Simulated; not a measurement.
## Run report: GaN, geometry relaxation

- system: GaN (2 atoms in the cell)
- method: DFT PBEsol, scalar-relativistic, plane waves, PAW, no spin polarisation

The structure was built on a prototype by a generator; it need not be a known phase.

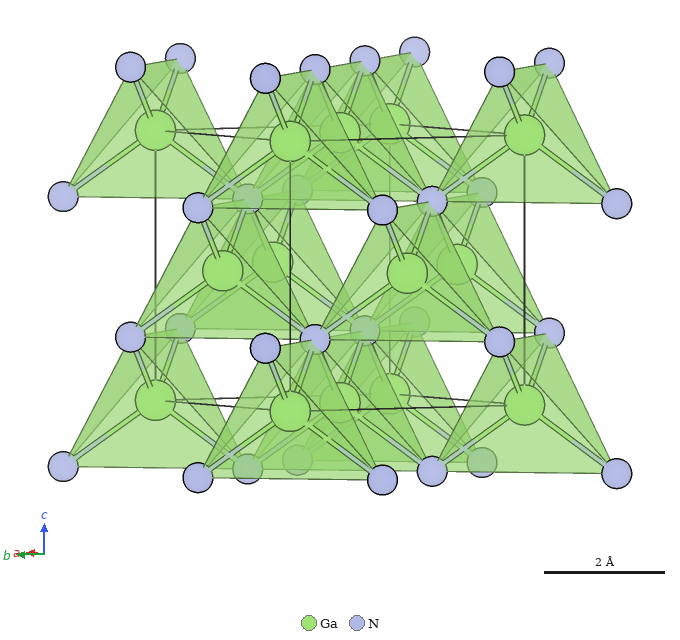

Figure 1. The input geometry (polyhedral view of the cell 4 times as large as that of the calculation, set on its symmetry axes, seen at an oblique angle; polyhedra are completed across the faces of the cell).

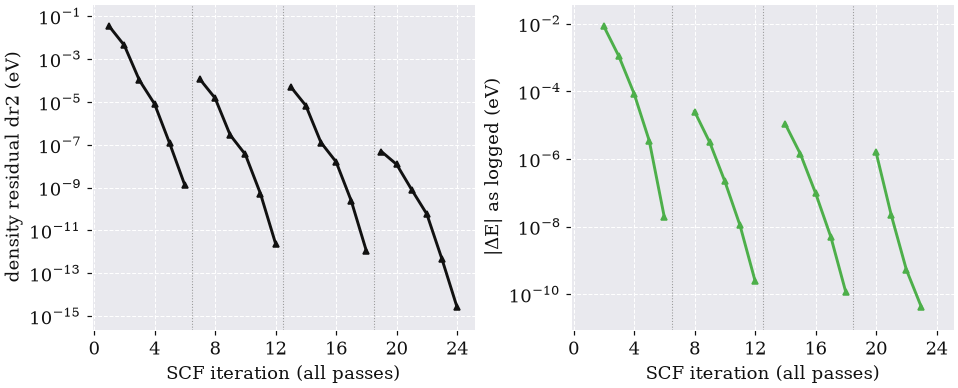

Figure 2. Convergence of the self-consistent field: density residual dr2 and size of the energy change against the SCF iteration. The dotted lines part the SCF passes of the relaxation: geometry steps, rejected trials and re-solves on a re-selected basis. The passes take 6, 6, 6 and 6 iterations.

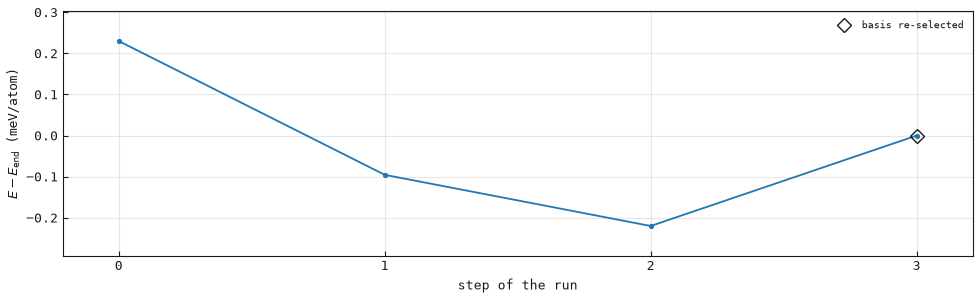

Figure 3. Progress of the relaxation, step by step (the first geometry is step 0 here and step 1 in the log). The atoms keep their places relative to the cell (all moves are under 0.005 Å). The volume changes by −0.6 %, with a = b = c 4.507 → 4.498 Å (−0.2 %). The space group stays F-43m (No. 216). The energy falls by 0.5 meV per atom in 2 geometry steps. All forces vanish by symmetry, so only the cell relaxes. Pressure: −1.11 GPa at the start and −0.02 GPa at the end. A last SCF at the same geometry on a re-selected plane-wave basis shifts the energy by +0.2 meV per atom.

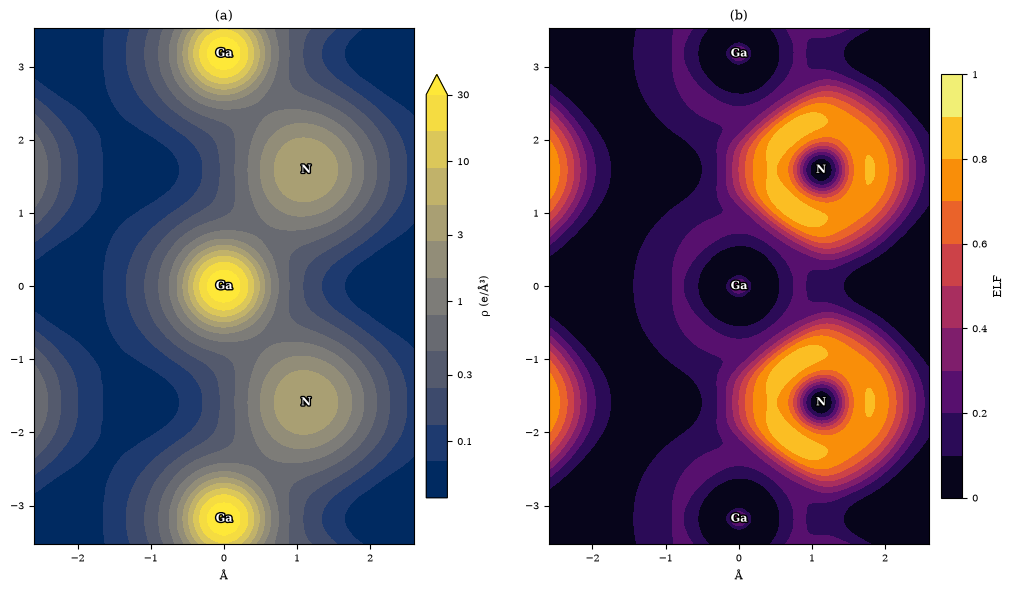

Figure 4. (a) valence charge density (pseudo); (b) electron localisation function on the (101) plane of the conventional cell. The plane passes through Ga and N nuclei. Ga–N (1.95 Å): ρ is about 0.74 e/Å³ halfway; the ELF is about 0.50 at the midpoint. Away from the nuclei the density in this plane falls to 0.04 e/Å³ at its lowest. The fields are those of the smooth PAW valence density.

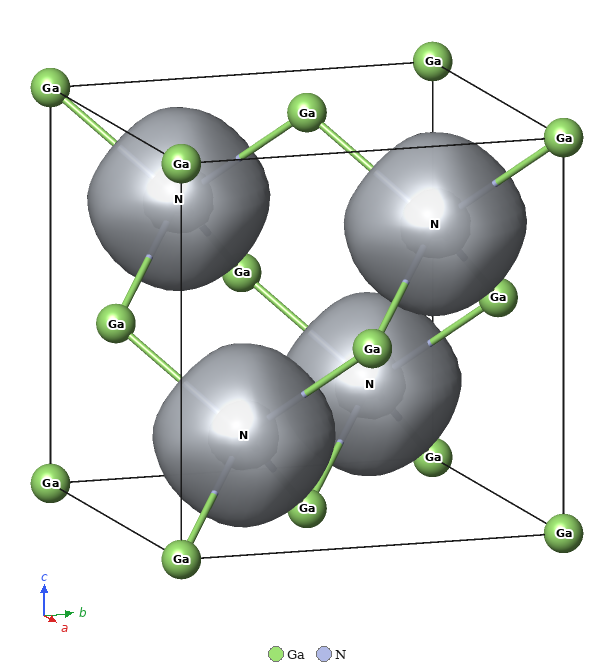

Figure 5. Isosurface of the ELF at 0.6 (grey), seen slightly off an axis. Only the valence region is drawn (cores and ρ < 0.01 e/Å³ removed). Sticks mark near contacts. The outline is the cell set on symmetry axes. Values along some short contacts: Ga–N (1.95 Å): the ELF is about 0.50 at the midpoint.

The input and output of the run follow.

The input:
```yaml
crystal:
  lattice:
    - [0.0, 2.25350061, 2.25350061]
    - [2.25350061, 0.0, 2.25350061]
    - [2.25350061, 2.25350061, 0.0]
  atoms:
    - { symbol: Ga, position: [0.0, 0.0, 0.0] }
    - { symbol: "N", position: [0.25, 0.25, 0.25] }
basis:
  ecutwfc: 420
kpoints:
  mp_grid: { grid: [10, 10, 10] }
hamiltonian:
  xc: pbesol
scf:
  occupations: { method: gaussian, width: 0.02 }
output:
  forces: true
  stress: true
  eigenvalues: true
  write_density: true
  write_potential: true
  elf: true
  volumetric_format: npy
relax:
  adjacent_minimum: "off"
  f_tol: 0.005
  max_steps: 80
  cell: { stress_tol: 0.05 }
```

Run as:
```bash
dft run input.yaml --threads 2 --pin off --max-ram 5120MiB --backend cpu --events-out ev --progress --plain --runs-dir out
```

What the program printed:
```
Engine: dft, x86_64-unknown-linux-gnu
Pseudopotentials: kind: paw
Pseudopotential: Ga, paw, valence charge 13, recommended cutoff 420 eV (normal), Ga.paw
Pseudopotential: N, paw, valence charge 5, recommended cutoff 420 eV (normal), N.paw
Functional definition: PBEsol
  exchange = pbesol_x
  correlation = pbesol_c
Crystal: 2 atoms, lattice volume = 22.888 Å³
Basis set: ecut = 420 eV, 459 PW (Γ), exchange–correlation on 48×48×48 points (8 copies of the dense FFT grid, shifted against one another)
Bands: 13, of which v1, the nominal top of the filled ones, is band 9 counted from 1 (8 counted from 0)
Symmetry: 24 space group operations
Space group: F-43m (ITA 216), of the structure as read, at distance tolerance 2.8e-5 Å
k-points: 47 of 1000 (time reversal used)
Non-local potential: Ga, projectors of the file, l = 0: 2, l = 1: 2, l = 2: 3, l = 3: 1
Non-local potential: N, projectors of the file, l = 0: 2, l = 1: 2, l = 2: 1
PAW form: soft (Blöchl's): semilocal exchange-correlation on the pseudo side does not see the compensation charge
PAW frozen core: Ga, regenerated for the run's functional, and the local potential with it (the file was generated under x = pbe(κ = 0.804, μ = 0.2195149727645171), c = pbe(β = 0.06672455060314922))
PAW frozen core: N, regenerated for the run's functional, and the local potential with it (the file was generated under x = pbe(κ = 0.804, μ = 0.2195149727645171), c = pbe(β = 0.06672455060314922))
PAW one-centre angular grid: Ga, 590 points (default); XC on 64 Gauss nodes
PAW one-centre angular grid: N, 110 points (default); XC on 64 Gauss nodes
Initial density: superposition of atomic densities (neutral atoms: chi_scale 0, normalization atom), corrected by the library's trained network
Initial wavefunctions: pseudopotential atomic-orbital guess
Functional: x = pbesol(κ = 0.804, μ = 0.12345679012345678), c = pbesol(β = 0.046)
SCF iter   1: F=—  HF=-4122.844166 eV  |F-HF|=—  |Δ(HF+E_count)|=         —  Δρ=1.23e-2  dr2=3.37e-2  ethr=1.77e-3  ⟨swp⟩=4.9  Hψ=3269  notcnv=0
preconditioner: auto → none  [insulator: Δε(μ)=1.570 eV  Ē_g=18.624 eV  σ=0.020 eV  W_gap=1.00  n_scr=8 (ndim 8)  ℏωp=32.9 eV  f_vac=0.001  D(μ)=0.00/eV (n_scr^D=0)  ε∞_Penn≈4.1]
SCF iter   2: F=—  HF=-4122.835731 eV  |F-HF|=—  |Δ(HF+E_count)|=   8.43e-3  Δρ=4.09e-3  dr2=4.34e-3  ethr=1.87e-4  ⟨swp⟩=2.0  Hψ=1171  notcnv=0
SCF iter   3: F=—  HF=-4122.834648 eV  |F-HF|=—  |Δ(HF+E_count)|=   1.08e-3  Δρ=1.03e-3  dr2=1.01e-4  ethr=2.41e-5  ⟨swp⟩=2.5  Hψ=1078  notcnv=0
SCF iter   4: F=—  HF=-4122.834562 eV  |F-HF|=—  |Δ(HF+E_count)|=   8.63e-5  Δρ=3.23e-4  dr2=7.99e-6  ethr=5.62e-7  ⟨swp⟩=2.1  Hψ=977  notcnv=0
SCF iter   5: F=—  HF=-4122.834565 eV  |F-HF|=—  |Δ(HF+E_count)|=   3.51e-6  Δρ=2.69e-5  dr2=1.15e-7  ethr=4.44e-8  ⟨swp⟩=2.0  Hψ=970  notcnv=0
SCF iter   6: F=-4122.834565 eV  HF=-4122.834565 eV  |F-HF|=5.22e-10  |Δ(HF+E_count)|=   1.90e-8  Δρ=3.81e-6  dr2=1.30e-9  ethr=5.56e-10  ⟨swp⟩=7.2  Hψ=3136  notcnv=0
SCF 1 converged in 6 iterations: F = -4122.834565 eV  dr2 = 1.30e-9
  greatest PAW one-centre occupation: 0.995 electrons in one spin orbital (limit 2), on the Ga atom at site 0 (counted from 0), in its partial waves of l = 2
relax step   1: F+E_penalty+E_count = -4122.83456516 eV  Δ(F+E_penalty+E_count) = +0.000e0 eV  max|allowed force component| = 2.128e-16 eV/Å  Δτ_max = 0.0000 Å  P = -1.109 GPa  Ω = 22.888 Å³  (6 SCF iters, dr2 threshold 1.00e-7 eV, accepted)
Crystal: 2 atoms, lattice volume = 22.808 Å³
Initial density: handed on by an earlier stage of this run
Initial wavefunctions: those handed on with the density
iter 1 solved again at ethr=6.28e-7 eV; its pass at ethr=3.10e-3 eV (dr2=1.13e-4 eV) is discarded
SCF iter   1: F=—  HF=-4122.835245 eV  |F-HF|=—  |Δ(HF+E_count)|=         —  Δρ=6.63e-4  dr2=1.13e-4  ethr=6.28e-7  ⟨swp⟩=1.6  Hψ=3472  notcnv=0
preconditioner: auto → none  [insulator: Δε(μ)=1.692 eV  Ē_g=18.684 eV  σ=0.020 eV  W_gap=1.00  n_scr=8 (ndim 8)  ℏωp=33.0 eV  f_vac=0.000  D(μ)=0.00/eV (n_scr^D=0)  ε∞_Penn≈4.1]
SCF iter   2: F=—  HF=-4122.835219 eV  |F-HF|=—  |Δ(HF+E_count)|=   2.54e-5  Δρ=2.26e-4  dr2=1.50e-5  ethr=6.27e-7  ⟨swp⟩=1.8  Hψ=768  notcnv=0
SCF iter   3: F=—  HF=-4122.835216 eV  |F-HF|=—  |Δ(HF+E_count)|=   3.12e-6  Δρ=4.85e-5  dr2=2.82e-7  ethr=8.32e-8  ⟨swp⟩=2.4  Hψ=873  notcnv=0
iter 4 did not close the SCF: its close was put off for the readings that it lacked (scf_convergence_deferred on its scf_iter line)
SCF iter   4: F=-4122.835216 eV  HF=-4122.835216 eV  |F-HF|=5.05e-9  |Δ(HF+E_count)|=   2.19e-7  Δρ=1.78e-5  dr2=3.52e-8  ethr=1.57e-9  ⟨swp⟩=2.1  Hψ=1000  notcnv=0
iter 5 did not close the SCF: its close was put off for the readings that it lacked (scf_convergence_deferred on its scf_iter line)
SCF iter   5: F=-4122.835216 eV  HF=-4122.835216 eV  |F-HF|=6.55e-11  |Δ(HF+E_count)|=   1.10e-8  Δρ=2.10e-6  dr2=5.22e-10  ethr=1.96e-10  ⟨swp⟩=2.1  Hψ=971  notcnv=0
SCF iter   6: F=-4122.835216 eV  HF=-4122.835216 eV  |F-HF|=2.73e-12  |Δ(HF+E_count)|=  2.47e-10  Δρ=1.50e-7  dr2=2.42e-12  ethr=2.90e-12  ⟨swp⟩=3.9  Hψ=2875  notcnv=0
SCF 2 converged in 6 iterations: F = -4122.835216 eV  dr2 = 2.42e-12
relax step   2: F+E_penalty+E_count = -4122.83521615 eV  Δ(F+E_penalty+E_count) = -6.510e-4 eV  max|allowed force component| = 3.238e-17 eV/Å  Δτ_max = 0.0000 Å  P = -0.445 GPa  Ω = 22.808 Å³  energy of the carried Pulay correction = +2.625e-4 eV  (6 SCF iters, dr2 threshold 2.00e-7 eV, accepted)
Crystal: 2 atoms, lattice volume = 22.754 Å³
iter 1 solved again at ethr=2.82e-7 eV; its pass at ethr=3.10e-3 eV (dr2=5.08e-5 eV) is discarded
SCF iter   1: F=—  HF=-4122.835477 eV  |F-HF|=—  |Δ(HF+E_count)|=         —  Δρ=4.45e-4  dr2=5.06e-5  ethr=2.82e-7  ⟨swp⟩=1.6  Hψ=3458  notcnv=0
preconditioner: auto → none  [insulator: Δε(μ)=1.705 eV  Ē_g=18.701 eV  σ=0.020 eV  W_gap=1.00  n_scr=8 (ndim 8)  ℏωp=33.0 eV  f_vac=0.000  D(μ)=0.00/eV (n_scr^D=0)  ε∞_Penn≈4.1]
SCF iter   2: F=—  HF=-4122.835466 eV  |F-HF|=—  |Δ(HF+E_count)|=   1.07e-5  Δρ=1.52e-4  dr2=6.71e-6  ethr=2.81e-7  ⟨swp⟩=1.8  Hψ=768  notcnv=0
SCF iter   3: F=—  HF=-4122.835465 eV  |F-HF|=—  |Δ(HF+E_count)|=   1.39e-6  Δρ=3.26e-5  dr2=1.27e-7  ethr=3.73e-8  ⟨swp⟩=2.4  Hψ=860  notcnv=0
iter 4 did not close the SCF: its close was put off for the readings that it lacked (scf_convergence_deferred on its scf_iter line)
SCF iter   4: F=-4122.835465 eV  HF=-4122.835465 eV  |F-HF|=2.37e-9  |Δ(HF+E_count)|=   9.73e-8  Δρ=1.20e-5  dr2=1.59e-8  ethr=7.07e-10  ⟨swp⟩=2.1  Hψ=1004  notcnv=0
iter 5 did not close the SCF: its close was put off for the readings that it lacked (scf_convergence_deferred on its scf_iter line)
SCF iter   5: F=-4122.835465 eV  HF=-4122.835465 eV  |F-HF|=3.27e-11  |Δ(HF+E_count)|=   5.07e-9  Δρ=1.42e-6  dr2=2.43e-10  ethr=8.82e-11  ⟨swp⟩=2.1  Hψ=977  notcnv=0
SCF iter   6: F=-4122.835465 eV  HF=-4122.835465 eV  |F-HF|=1.82e-12  |Δ(HF+E_count)|=  1.14e-10  Δρ=1.02e-7  dr2=1.11e-12  ethr=1.35e-12  ⟨swp⟩=3.7  Hψ=2790  notcnv=0
SCF 3 converged in 6 iterations: F = -4122.835465 eV  dr2 = 1.11e-12
relax step   3: F+E_penalty+E_count = -4122.83546496 eV  Δ(F+E_penalty+E_count) = -2.488e-4 eV  max|allowed force component| = 9.368e-17 eV/Å  Δτ_max = 0.0000 Å  P = +0.004 GPa  Ω = 22.754 Å³  energy of the carried Pulay correction = +4.378e-4 eV  (6 SCF iters, dr2 threshold 2.00e-7 eV, accepted)
Initial wavefunctions: pseudopotential atomic-orbital guess (no wavefunctions were taken with the density)
iter 1 solved again at ethr=1.72e-8 eV; its pass at ethr=3.10e-3 eV (dr2=3.09e-6 eV) is discarded
SCF iter   1: F=—  HF=-4122.835027 eV  |F-HF|=—  |Δ(HF+E_count)|=         —  Δρ=3.61e-5  dr2=4.79e-8  ethr=1.72e-8  ⟨swp⟩=3.1  Hψ=5016  notcnv=0
preconditioner: auto → none  [insulator: Δε(μ)=1.702 eV  Ē_g=18.701 eV  σ=0.020 eV  W_gap=1.00  n_scr=8 (ndim 8)  ℏωp=33.0 eV  f_vac=0.000  D(μ)=0.00/eV (n_scr^D=0)  ε∞_Penn≈4.1]
SCF iter   2: F=—  HF=-4122.835025 eV  |F-HF|=—  |Δ(HF+E_count)|=   1.56e-6  Δρ=1.81e-5  dr2=1.21e-8  ethr=2.66e-10  ⟨swp⟩=2.1  Hψ=959  notcnv=0
SCF iter   3: F=—  HF=-4122.835025 eV  |F-HF|=—  |Δ(HF+E_count)|=   2.20e-8  Δρ=3.38e-6  dr2=7.92e-10  ethr=6.74e-11  ⟨swp⟩=2.0  Hψ=1034  notcnv=0
SCF iter   4: F=—  HF=-4122.835025 eV  |F-HF|=—  |Δ(HF+E_count)|=  5.33e-10  Δρ=9.28e-7  dr2=5.76e-11  ethr=4.40e-12  ⟨swp⟩=2.0  Hψ=1034  notcnv=0
iter 5 did not close the SCF: its close was put off for the readings that it lacked (scf_convergence_deferred on its scf_iter line)
SCF iter   5: F=-4122.835025 eV  HF=-4122.835025 eV  |F-HF|=0.00e0  |Δ(HF+E_count)|=  4.09e-11  Δρ=8.90e-8  dr2=4.56e-13  ethr=1.00e-12  ⟨swp⟩=1.9  Hψ=859  notcnv=0
SCF iter   6: F=-4122.835025 eV  HF=-4122.835025 eV  |F-HF|=9.09e-13  |Δ(HF+E_count)|=    0.00e0  Δρ=6.58e-9  dr2=2.56e-15  ethr=1.00e-12  ⟨swp⟩=3.0  Hψ=2244  notcnv=0
SCF 4 converged in 6 iterations: F = -4122.835025 eV  dr2 = 2.56e-15
relax step   4: F+E_penalty+E_count = -4122.83502510 eV  Δ(F+E_penalty+E_count) = +4.399e-4 eV  max|allowed force component| = 9.021e-17 eV/Å  Δτ_max = 0.0000 Å  P = -0.020 GPa  Ω = 22.754 Å³  stress off target by 1.99e-2 GPa  SCF on the basis re-selected at this cell (its energy is not comparable with the rows above)  (6 SCF iters)
basis re-selected at this cell: Δ(F+E_penalty+E_count) = +4.399e-4 eV, ΔP = -0.024 GPa vs the last step (what re-selecting the basis moved, of the pressure what is left beyond the Pulay correction that the steps carried, after the strain that the cell walked since its last selection, with what the two solves' SCF thresholds leave and, on support functions, any second-order correction that the steps lacked; it is no measure of the basis error at this ecutwfc). This SCF's stress stands 1.99e-2 GPa from its target on what of the cell is left free (relax.cell.stress_tol is 5.00e-2 GPa) and its largest allowed force component is 9.02e-17 eV/Å (relax.f_tol is 5.00e-3 eV/Å): within both
SCF converged after 6 iterations
Free energy (F): -4122.835025 eV
Harris-Foulkes:  -4122.835025 eV  (|F-HF|=9.09e-13)
Internal energy: -4122.835025 eV  (E = F + TS)
E sigma→0 (E₀):  -4122.835025 eV
Fermi energy:    10.449673 eV
--- Per-component energies (eV) ---
  E_band       = -6.796665
  E_kinetic    = 246.672872
  E_local      = -1945.354600  (includes V_loc(G=0)·N_el)
  E_nonlocal   = 475.427673
  E_hartree    = 893.640427
  E_xc         = -127.706835
  E_vxc        = -133.880403  (∫ρ·V_xc dr)
  E_paw        = -2075.875475  (= ΣΔE_a)
  E_vpaw       = -436.943180  (= ΣTr[D̂ρ^β])
  E_aug_tail   = 0.000120  (compensation charges beyond the density's cutoff)
  E_ewald      = -1590.530282
  E_core_change = 0.891077  (= ΣΔE_core)
  E_smearing   = -0.000000  (= −TS)
  E_closure    = 0.000000  (closes the sum)
  Σ components = -4122.835025   (vs F -4122.835025, Δ=0.00e0)
--- Forces (eV/Å), atoms counted from 1 ---
  atom   1  Ga     0.00000000    -0.00000000    -0.00000000
  atom   2  N     -0.00000000     0.00000000     0.00000000
  max |Σ_I F_I| component: 2.78e-17 eV/Å
--- Stress (GPa, compression-positive) ---
       -0.019854       0.000000       0.000000
       -0.000000      -0.019854       0.000000
        0.000000       0.000000      -0.019854
  P = ⅓ Tr σ = -0.0199 GPa (-0.199 kbar)
--- Band table (eV; the first three rows and the last of 47) ---
  k-point 0: bands = ["-6.3768", "-3.8877", "-3.8877", "-3.8877", "-3.5616", "-3.5616", "9.5987", "9.5987", "9.5987", "11.3004", "19.8367", "19.8367", "19.8367"]
  k-point 1: bands = ["-6.2642", "-3.8738", "-3.8738", "-3.8493", "-3.5630", "-3.5630", "8.4878", "9.4905", "9.4905", "12.1614", "19.3342", "20.0025", "20.0025"]
  k-point 2: bands = ["-5.9807", "-3.8417", "-3.8417", "-3.6864", "-3.5619", "-3.5619", "6.6589", "9.2228", "9.2228", "13.2345", "18.5529", "20.2664", "20.2664"]
  k-point 46: bands = ["-5.2764", "-3.7469", "-3.6991", "-3.5648", "-3.5346", "-1.5745", "3.7769", "5.9347", "5.9558", "15.3285", "17.8015", "20.2650", "20.6469"]
--- Relaxed structure (3 steps of the walk, 3 accepted, 1 SCFs on fresh bases) ---
  F+E_penalty+E_count = -4122.83502510 eV   max|allowed force component| = 9.021e-17 eV/Å   (the final SCF, on the basis selected at the relaxed cell)
  cell:  # Å, volume = 22.7544 Å³
    - [3.885221175082887e-34, 2.249115073586763, 2.249115073586763]
    - [2.249115073586763, 2.1910099741451035e-33, 2.249115073586763]
    - [2.249115073586763, 2.249115073586763, 1.7897494265545754e-33]
  atoms:
    - { symbol: Ga, position: [-1.8361388927666862e-34, 1.5512591615253093e-34, 2.1521773446125886e-34] }
    - { symbol: N, position: [0.25, 0.25, 0.25] }
```

Trajectory as extended XYZ (Å, eV, eV/Å), 4 frames, from step=1 to step=4:
```
2
Lattice="0.0000 2.2535 2.2535 2.2535 0.0000 2.2535 2.2535 2.2535 0.0000" Properties=species:S:1:pos:R:3:forces:R:3 step=1 energy=-4122.83457 pressure_GPa=-1.11
Ga    0.0000    0.0000    0.0000    0.0000   0.0000   0.0000
N     1.1267    1.1267    1.1267    0.0000   0.0000   0.0000
2
Lattice="0.0000 2.2509 2.2509 2.2509 0.0000 2.2509 2.2509 2.2509 0.0000" Properties=species:S:1:pos:R:3:forces:R:3 step=2 energy=-4122.83522 pressure_GPa=-0.44
Ga    0.0000    0.0000    0.0000    0.0000   0.0000   0.0000
N     1.1254    1.1254    1.1254    0.0000   0.0000   0.0000
2
Lattice="0.0000 2.2491 2.2491 2.2491 0.0000 2.2491 2.2491 2.2491 0.0000" Properties=species:S:1:pos:R:3:forces:R:3 step=3 energy=-4122.83547 pressure_GPa=0.00
Ga    0.0000    0.0000    0.0000    0.0000   0.0000   0.0000
N     1.1246    1.1246    1.1246    0.0000   0.0000   0.0000
2
Lattice="0.0000 2.2491 2.2491 2.2491 0.0000 2.2491 2.2491 2.2491 0.0000" Properties=species:S:1:pos:R:3:forces:R:3 step=4 energy=-4122.83503 pressure_GPa=-0.02
Ga    0.0000    0.0000    0.0000    0.0000   0.0000   0.0000
N     1.1246    1.1246    1.1246    0.0000   0.0000   0.0000
```

Summary:

```csv
quantity,value
outcome,converged
space group (tolerance 0.01 Å),F-43m (216)
electrons treated,18
free energy,−4122.8350 eV
Fermi energy,10.450 eV
gap on the k-point mesh,1.70 eV
pressure,−0.02 GPa
final volume,22.75 Å³
largest force (length of the vector) at the end,under 0.001 eV/Å
final cell,"a = 3.181 Å, b = 3.181 Å, c = 3.181 Å, α = 60.00°, β = 60.00°, γ = 60.00°"
hardware,"2 threads of AMD EPYC (Zen 5), 64 GiB of memory available, shared host"
wall time,1.7 s (CPU time 3 s)
peak memory,0.38 GiB
```
